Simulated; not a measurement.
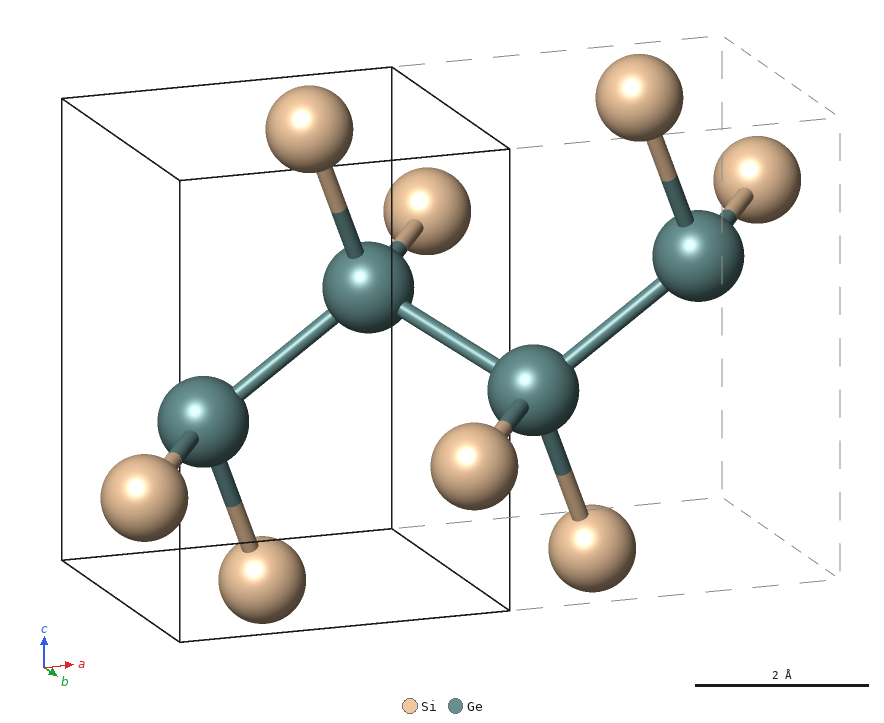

The crystal in a ball-and-stick representation, seen from a general direction. The drawing covers 2×1×1 cells, and the solid lines enclose one conventional unit cell.

SiGe, space group Pmma (No. 51), a = 4.08 Å, b = 3.93 Å, c = 5.54 Å, α = 90.00°, β = 90.00°, γ = 90.00°.

Method used: DFT, HSE06, plane waves, PAW. It ran with an energy cutoff of 420 eV, k-grid 4×4×4, Fermi-Dirac smearing of 0.02 eV, no spin polarisation.

### What is the band gap, if any?

A semiconductor at this level, with a gap of 0.71 eV, indirect; the smallest direct gap is 0.85 eV.

### Which way would the volume go on relaxing?

The computed pressure is -2.7 GPa (stretched: it would shrink). The stress isn't hydrostatic: its largest component is 5.8 GPa in size.

It goes back to a structure type filled with these elements by a generator (whether the compound takes this form wasn't checked). The cell was then strained or its atoms displaced on purpose. A calculation with the program used it as input.

Cost: the HSE06 single point behind this (4 atoms in its input) took 57 s (wall time) on 4 threads (processor not recorded). The program was a development build.
